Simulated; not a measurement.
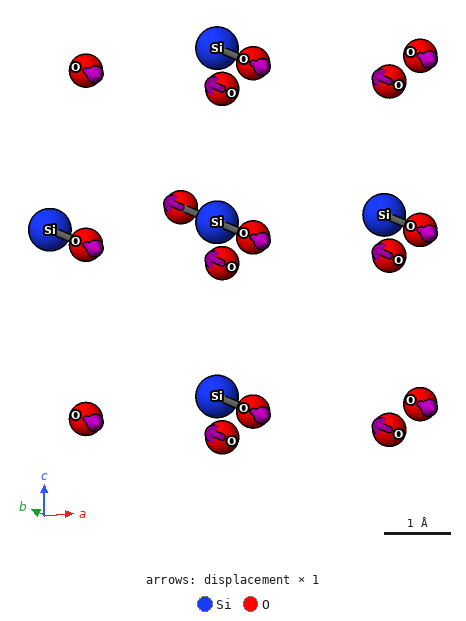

A relaxation of crystalline SiO2 (a generated structure, set up in Cmmm) (coarse preliminary run). The starting structure is drawn; purple arrows show the displacements (the part carried along by the change of the cell is left out), at their true length.

The picture is a ball-and-stick view of the atoms within 4.2 Å of the atom that moves most (axes of the conventional cell (2 times the calculation's cell)), seen slightly off an axis. Lengths and directions refer to the drawn axes.

Level of theory: DFT PBE+D3(BJ), scalar-relativistic, plane waves, PAW. Set-up: plane-wave cutoff 420 eV; k-point mesh 6 × 6 × 6; occupations gaussian; smearing width 0.1 eV; collinear spin; cell and atoms relaxed; force threshold 0.04 eV/Å; at most 70 steps.

> Describe the change and its energy.

The largest moves relative to the cell, 0.69 Å, are those of O atoms. Si stays in place. The drawn cell changes as follows: a 2.704 → 5.656 Å (+109.2 %), b 12.375 → 5.768 Å (−53.4 %), c 2.704 → 3.725 Å (+37.8 %); the volume changes by +34.3 %. Some distances before and after: Si–Si 2.704 → 5.656 Å, Si–Si 2.704 → 3.725 Å, O–Si 1.789 → 1.525 Å. The space group stays Cmmm (No. 65). Over 48 accepted moves (60 points after the start) the energy falls by 1065 meV per atom. Largest force component: 4 eV/Å at the start, 0.0071 eV/Å at the end. Pressure: −15.96 GPa at the start and 0.07 GPa at the end. The line search rejected the trial steps at points 30, 50 of the run, counted from 0. At 10 points the geometry stayed and the basis and grid were re-selected for the new cell (energy shift of 45.6 meV per atom at most each time). The program noted that the starting moments weren't kept.

Time and hardware: the PBE+D3(BJ) cell relaxation behind this (3 atoms in its input) took 4.1 min of wall time on one thread of Intel Xeon 6975P-C (Granite Rapids), with a peak memory of 0.49 GiB. Launch command: `dft run input.yaml --threads 1 --pin off --max-ram 2560MiB --backend cpu --events-out ev --progress --plain --runs-dir out`. The host was shared, and the program was a development build.
